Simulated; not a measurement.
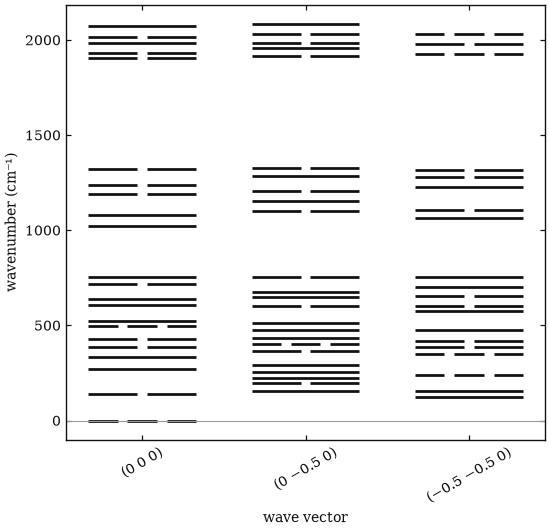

The plot gives the computed phonon frequencies at several wave vectors (in fractions of the reciprocal vectors of the given cell) for BeH₂, space group Cc (No. 9) (cell built by us, not taken from a database). Imaginary frequencies are drawn as negative.

Structure:
```yaml
crystal:
  lattice:
    - [3.49437, -2.10417, -0.00075]
    - [3.49437, 2.10417, -0.00075]
    - [-2.27350, 0.00000, 6.73189]
  atoms:
    - { symbol: Be, position: [0.70759, 0.29113, 0.75039] }
    - { symbol: Be, position: [0.29113, 0.70759, 0.25039] }
    - { symbol: Be, position: [0.34429, 0.90366, 0.62527] }
    - { symbol: Be, position: [0.90366, 0.34429, 0.12527] }
    - { symbol: H, position: [0.61518, 0.00800, 0.77355] }
    - { symbol: H, position: [0.00800, 0.61518, 0.27355] }
    - { symbol: H, position: [0.85997, 0.44459, 0.93986] }
    - { symbol: H, position: [0.44459, 0.85997, 0.43986] }
    - { symbol: H, position: [0.96211, 0.17878, 0.61706] }
    - { symbol: H, position: [0.57378, 0.36070, 0.16887] }
    - { symbol: H, position: [0.36070, 0.57378, 0.66887] }
    - { symbol: H, position: [0.17878, 0.96211, 0.11706] }
```

Computed with an electronic-structure code: harmonic phonon frequencies at the irreducible points of a q mesh with atoms at rest in the given cell, q in fractions of the reciprocal cell vectors, no long-range term at q = 0, imaginary frequencies are negative, the first points where there are many; plane waves with PAW datasets. Level: PBE, no spin polarisation.

```csv
setting,value
wave cutoff,420 eV
k mesh,6×6×4
occupations,fixed
pressure,0 GPa
phonon method,linear response
q mesh,2×2×1
```

**What do the frequencies say about stability?**

No frequency is imaginary, so the structure is stable to these displacements at the wave vectors computed.

**Where does the highest mode lie?**

The highest mode among the wave vectors computed lies at 2082.0 cm⁻¹, at (0 −0.5 0) (at the zone centre itself the field of polar modes is left out).

The computed values:

| at | frequency (cm⁻¹) |
| --- | --- |
| (0 0 0) | 0.0 |
| (0 0 0) | 0.0 |
| (0 0 0) | 0.0 |
| (0 0 0) | 140.0 |
| (0 0 0) | 148.7 |
| (0 0 0) | 272.3 |
| (0 0 0) | 333.1 |
| (0 0 0) | 388.4 |
| (0 0 0) | 401.9 |
| (0 0 0) | 427.8 |
| (0 0 0) | 450.7 |
| (0 0 0) | 497.5 |
| (0 0 0) | 500.9 |
| (0 0 0) | 508.9 |
| (0 0 0) | 523.0 |
| (0 0 0) | 604.7 |
| (0 0 0) | 637.8 |
| (0 0 0) | 719.0 |
| (0 0 0) | 732.0 |
| (0 0 0) | 756.1 |
| (0 0 0) | 1022.6 |
| (0 0 0) | 1077.6 |
| (0 0 0) | 1189.6 |
| (0 0 0) | 1207.0 |
| (0 0 0) | 1238.7 |
| (0 0 0) | 1251.8 |
| (0 0 0) | 1322.4 |
| (0 0 0) | 1339.6 |
| (0 0 0) | 1907.3 |
| (0 0 0) | 1918.3 |
| (0 0 0) | 1934.1 |
| (0 0 0) | 1940.9 |
| (0 0 0) | 1982.5 |
| (0 0 0) | 2016.0 |
| (0 0 0) | 2020.3 |
| (0 0 0) | 2072.7 |
| (0 −0.5 0) | 155.8 |
| (0 −0.5 0) | 195.4 |
| (0 −0.5 0) | 215.2 |
| (0 −0.5 0) | 223.9 |
| (0 −0.5 0) | 256.8 |
| (0 −0.5 0) | 293.3 |
| (0 −0.5 0) | 365.8 |
| (0 −0.5 0) | 378.8 |
| (0 −0.5 0) | 400.8 |
| (0 −0.5 0) | 409.6 |
| (0 −0.5 0) | 425.3 |
| (0 −0.5 0) | 434.4 |
| (0 −0.5 0) | 475.2 |
| (0 −0.5 0) | 513.4 |
| (0 −0.5 0) | 600.6 |
| (0 −0.5 0) | 620.1 |
| (0 −0.5 0) | 647.3 |
| (0 −0.5 0) | 674.3 |
| (0 −0.5 0) | 753.1 |
| (0 −0.5 0) | 759.0 |
| (0 −0.5 0) | 1100.5 |
| (0 −0.5 0) | 1123.1 |
| (0 −0.5 0) | 1152.2 |
| (0 −0.5 0) | 1208.0 |
(the first 60 of 108 rows)

Timing: the PBE phonon run behind this took 13 min (wall time) on one thread of Arm Neoverse V1, with a peak memory of 0.89 GiB. Launch command: `dft run input.yaml --threads 1 --pin off --max-ram 2560MiB --backend cpu --events-out ev --progress --plain --runs-dir out`. The host was shared with other jobs. The program was a development build.
